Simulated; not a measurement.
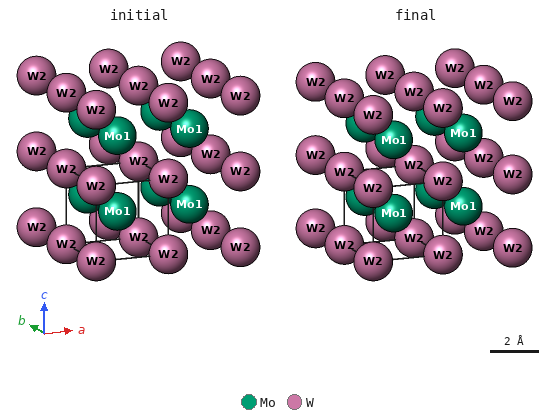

The structure of crystalline MoW (a generated structure, set up in Pm-3m) (coarse preliminary run) before (left) and after (right) a relaxation, at one scale.

Style: spheres-only. Shown: the cell of the calculation, repeated 2 × 2 × 2 with one cell outlined, slightly off an axis.

Method: DFT PBE, scalar-relativistic, plane waves, PAW.

Input
```yaml
crystal:
  lattice:
    - [3.28095707, 0.0, 0.0]
    - [0.0, 3.28095707, 0.0]
    - [0.0, 0.0, 3.28095707]
  atoms:
    - { symbol: Mo, position: [0.5, 0.5, 0.5] }
    - { symbol: W, position: [0.0, 0.0, 0.0] }
basis:
  ecutwfc: 420
kpoints:
  mp_grid: { grid: [6, 6, 6] }
hamiltonian:
  xc: pbe
scf:
  occupations: { method: gaussian, width: 0.1 }
  lower_state_search: "off"
output:
  forces: true
  stress: true
  eigenvalues: true
relax:
  adjacent_minimum: "off"
  f_tol: 0.04
  max_steps: 70
  cell: { stress_tol: 0.4 }
```

Command:
```bash
dft run input.yaml --threads 1 --pin off --max-ram 2560MiB --backend cpu --events-out ev --progress --plain --runs-dir out
```

Q: Describe what moved and what it gained.

A: The energy falls by 136 meV per atom in 3 accepted moves (4 points after the start). All forces vanish by symmetry, so only the cell relaxes. The pressure goes from −23.18 to −0.03 GPa. At 1 point the geometry stayed and the basis and grid were re-selected for the new cell (energy shift of 0.6 meV per atom at most each time). No atom moves by more than 0.005 Å relative to the cell. The drawn cell changes as follows: a = b = c 3.281 → 3.171 Å (−3.4 %); the volume changes by −9.7 %. Near-neighbour distances that change, for instance: W2–W2 3.281 → 3.171 Å, Mo1–W2 2.841 → 2.746 Å. The space group stays Pm-3m (No. 221).

Cost: the PBE cell relaxation behind this (2 atoms in its input) took 2.8 s (wall time) on one thread of Intel Xeon 6975P-C (Granite Rapids), with a peak memory of 0.33 GiB. The host was shared, and the program was a development build.
